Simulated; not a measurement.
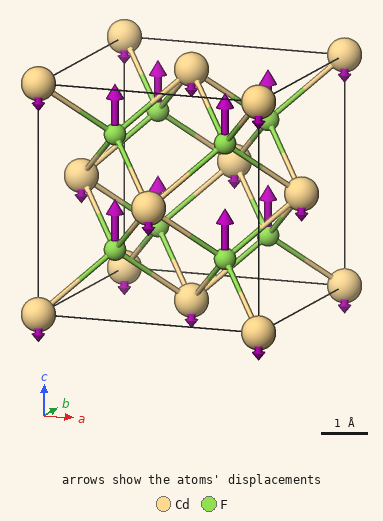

One vibrational mode of a crystal of CdF2 (a generated structure) at a fixed volume at the zone centre. The purple arrows give the relative displacements of the atoms. The picture is a ball-and-stick view of the conventional cell (4 times the calculation's cell), seen slightly off an axis. Lengths and directions refer to the drawn axes.

Computed with an electronic-structure code, DFT LDA, scalar-relativistic, plane waves, PAW.

Input file:
```yaml
crystal:
  lattice:
    - [0.0, 2.6146, 2.6146]
    - [2.6146, 0.0, 2.6146]
    - [2.6146, 2.6146, 0.0]
  atoms:
    - { symbol: Cd, position: [0.0, 0.0, 0.0] }
    - { symbol: F, position: [0.25, 0.25, 0.25] }
    - { symbol: F, position: [0.75, 0.75, 0.75] }
basis:
  ecutwfc: 420
kpoints:
  mp_grid: { grid: [8, 8, 8] }
hamiltonian:
  xc: lda
scf:
  occupations: { method: fixed }
output:
  eigenvalues: true
phonons:
  method: dfpt
  dielectric: true
  rigid_motions: translations
  raman: true
  eigenvectors: true
```

Run as
```bash
dft run input.yaml --threads 1 --pin off --max-ram 2560MiB --backend cpu --events-out ev --progress --plain --runs-dir out
```

Frequencies are those without the non-analytic (LO–TO) term.

Question: Describe the mode and give its frequency.

Answer: This is the T₁u mode (triply degenerate; one member of the set is drawn) at 264 cm⁻¹, the lowest optical level, infrared-active by symmetry. The F sublattice moves against the Cd sublattice, along c; the kinetic energy is shared as F 75 %, Cd 25 %. Its infrared intensity is 15 (D/Å)²/amu for the set. The value is the transverse one; the longitudinal partner lies at 411 cm⁻¹.

The LDA phonon run behind this took 9.9 min of wall time on one thread of Intel Xeon at 2.5 GHz (Skylake/Cascade Lake), with a peak memory of 1.1 GiB. The host was shared with other jobs. The program was a development build.
